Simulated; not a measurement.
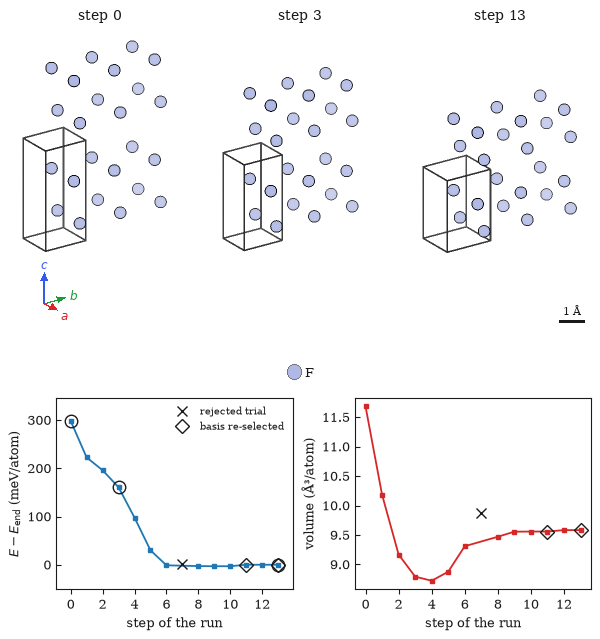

Frames of a relaxation of a crystal of F (a generated structure, set up in P6_3/mmc), marked on the history of the run. The picture is a ball-and-stick view of the cell of the calculation, reduced to other axes, repeated 2 × 3 × 2 with one cell outlined, seen slightly off an axis. Lengths and directions refer to the drawn axes.

The start is a swapped structure.

Level of theory: DFT, PAW plane waves, r2SCAN.

The input:
```yaml
crystal:
  lattice:
    - [1.278413, 2.214272, 0.0]
    - [-1.278413, 2.214272, 0.0]
    - [0.0, 0.0, 4.126437]
  atoms:
    - { symbol: F, position: [0.33333, 0.33334, 0.25] }
    - { symbol: F, position: [0.66666, 0.66667, 0.75] }
  symmetry: { tolerance: 0.0003 }
kpoints:
  mp_grid: { grid: [14, 14, 8], shift: [0, 0, 0] }
magnetization:
  spin_polarized: false
scf:
  occupations: { method: gaussian, width: 0.022 }
  lower_state_search: "off"
hamiltonian:
  pseudopotentials: { kind: paw }
  xc: r2scan
basis:
  ecutwfc: 500
  fft_grid_basis: typed
relax:
  max_steps: 40
  cell: { p_target: 0.0 }
output:
  forces: true
  stress: true
  eigenvalues: true
  bader: true
  populations: true
  elf: true
  write_potential: true
  volumetric_format: npy
  dos:
    e_range: [-12, 8]
    de: 0.05
    projected: { site_lists: { F: [F] } }
  write_density: true
checkpoint:
  read: saved_state
```

Command:
```bash
dft run input.yaml --threads 2 --pin off --max-ram 3584MiB --backend cpu --events-out ev --progress --plain --runs-dir out
```

Question: Describe the path.

Answer: No atom moves by more than 0.005 Å relative to the cell. The volume changes by −18.0 %, with a = b 2.557 → 2.743 Å (+7.3 %), c 4.126 → 2.941 Å (−28.7 %). The space group stays P6_3/mmc (No. 194). Over 10 accepted moves (13 points after the start) the energy falls by 298 meV per atom. All forces vanish by symmetry, so only the cell relaxes. The pressure goes from −9.30 to 0.01 GPa. The line search rejected the trial step at point 7 of the run, counted from 0. At 2 points the geometry stayed and the basis and grid were re-selected for the new cell (energy shift of 3.1 meV per atom at most each time). The run took roughly 60 core-seconds on a shared host. Energy changes below include the shifts from bases selected anew. From step 0 to 3: volume −24.7 %, energy −137 meV per atom. From step 3 to 13: volume +9.0 %, energy −161 meV per atom.

| step | E − E(0), meV/atom | pressure, GPa | volume, Å³/atom | note |
| --- | --- | --- | --- | --- |
| 0 | 0.00 | -9.30 | 11.681 |  |
| 1 | -75.56 | -5.72 | 10.182 |  |
| 2 | -102.21 | 0.57 | 9.169 |  |
| 3 | -137.43 | 3.89 | 8.794 |  |
| 4 | -200.37 | 4.64 | 8.724 |  |
| 5 | -268.09 | 4.01 | 8.877 |  |
| 6 | -299.31 | 1.64 | 9.310 |  |
| 7 | -296.57 | -2.92 | 9.869 | rejected |
| 8 | -300.93 | 0.48 | 9.470 |  |
| 9 | -301.21 | 0.06 | 9.556 |  |
| 10 | -301.22 | 0.00 | 9.558 |  |
| 11 | -298.12 | 0.15 | 9.558 | same geometry, new basis |
| 12 | -298.12 | 0.02 | 9.583 |  |
| 13 | -298.15 | 0.01 | 9.583 | same geometry, new basis |
